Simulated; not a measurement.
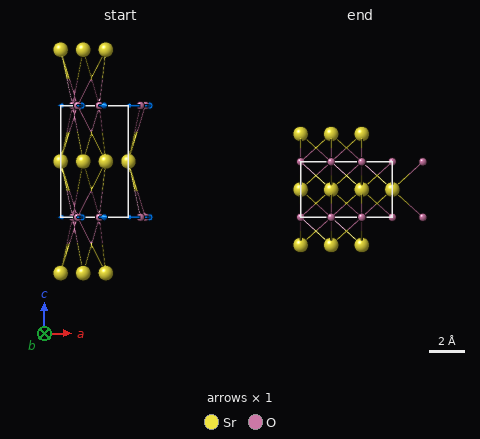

The structure of solid SrO (built on the random type) (coarse preliminary run) before (left) and after (right) a relaxation, at one scale. The blue arrows give the displacements (the part carried along by the change of the cell is left out), at their true length.

A ball-and-stick model of the cell of the calculation, seen along the b axis.

Case: random cell with space group P-6 (No. 174).

Theory: DFT PBE, scalar-relativistic, plane waves, PAW.

The input:
```yaml
crystal:
  lattice:
    - [4.5215391, 0.0, 0.0]
    - [-2.26076955, 3.9157677248, 0.0]
    - [0.0, 0.0, 6.4551087951]
  atoms:
    - { symbol: Sr, position: [0.6666666667, 0.0, 0.5] }
    - { symbol: Sr, position: [0.3333333333, 0.3333333333, 0.5] }
    - { symbol: Sr, position: [0.0, 0.6666666667, 0.5] }
    - { symbol: O, position: [0.1776607012, 0.4276607012, 0.0] }
    - { symbol: O, position: [0.5723392988, 0.75, 0.0] }
    - { symbol: O, position: [0.25, 0.8223392988, 0.0] }
basis:
  ecutwfc: 420
kpoints:
  mp_grid: { grid: [6, 6, 4] }
hamiltonian:
  xc: pbe
scf:
  occupations: { method: gaussian, width: 0.1 }
  lower_state_search: "off"
output:
  forces: true
  stress: true
  eigenvalues: true
relax:
  adjacent_minimum: "off"
  f_tol: 0.04
  max_steps: 70
  cell: { stress_tol: 0.4 }
```

Run as
```bash
dft run input.yaml --threads 1 --pin off --max-ram 2560MiB --backend cpu --events-out ev --progress --plain --runs-dir out
```

What changed between the two?

Answer. The energy falls by 5082 meV per atom in 18 accepted moves (22 points after the start). Largest force component: 0.65 eV/Å at the start, 0.00056 eV/Å at the end. Pressure: 21.35 GPa at the start and 0.09 GPa at the end. The line search rejected the trial step at point 13 of the run, counted from 0. The SCF was repeated 3 times at an unchanged geometry on a basis and grid sized afresh for the cell, which shifted the energy by 203 meV per atom at most. The largest moves relative to the cell, 0.94 Å, are those of O4, O5 and O6. O4 goes along [−2 −1 0]. Sr stays in place. The volume changes by −9.1 %, with a = b 4.522 → 6.116 Å (+35.3 %), c 6.455 → 3.207 Å (−50.3 %). Near-neighbour distances that change, for instance: Sr1–Sr1 6.455 → 3.207 Å, O4–O5 1.646 → 3.531 Å, Sr1–O4 3.876 → 2.594 Å, Sr1–O6 3.619 → 2.594 Å. New near contacts form: Sr1–O4 (3.88 → 2.59 Å), Sr2–O6 (3.88 → 2.59 Å), Sr3–O5 (3.88 → 2.59 Å). The space group (tolerance 0.01 Å) goes from P-6 (No. 174) to P-6m2 (No. 187).

The PBE cell relaxation behind this (6 atoms in its input) took 3.7 min (wall time) on one thread of Arm Neoverse V1, with a peak memory of 0.38 GiB. The host was shared, and the program was a development build.
